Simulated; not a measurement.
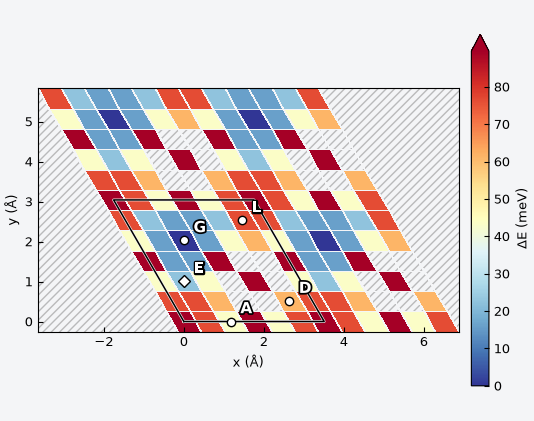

Cl on a two-dimensional sheet of Te₂W of the 1H type (12 atoms of substrate and one adsorbate in a 2 × 2 cell). Cl is moved over the surface cell; relaxed at each place: the height of the adsorbate's atoms; substrate rigid; the origin of the map has the adsorbate above Te5. Places are given modulo a cell vector. The map is drawn in real space over the plane of the surface. The scan uses a 6 × 6 grid; 9 points were computed and 21 follow by symmetry. At 6 points there is no value. Places are given in fractions of the 1 × 1 surface cell. Energies are in meV, from the lowest grid point. Theory: DFT PBE+D3(BJ), scalar-relativistic, plane waves, PAW. Settings: cutoff 420 eV, k-mesh 6×6×1, gaussian smearing 0.05 eV, spin-polarised.

In the figure: one coloured cell a grid point, the outline of one cell of the 2 × 2 shown, one colour for all values above the top of the scale, hatched blanks where no value was computed, lettered points.

Question: Rank the lettered points by energy, lowest first.

Answer: G (0 meV), E (22 meV), A (44 meV), D (61 meV), L (76 meV).

PAW datasets: the set soft_1.

Timing: the run behind this (13 atoms in its input) took 61 min of wall time on 4 threads of Arm Neoverse V2. Command: `dft run input.yaml --threads 4 --pin off --max-ram 12288MiB --backend cpu --events-out ev --progress --plain --runs-dir out`. The host was shared with other jobs. The program was a development build.
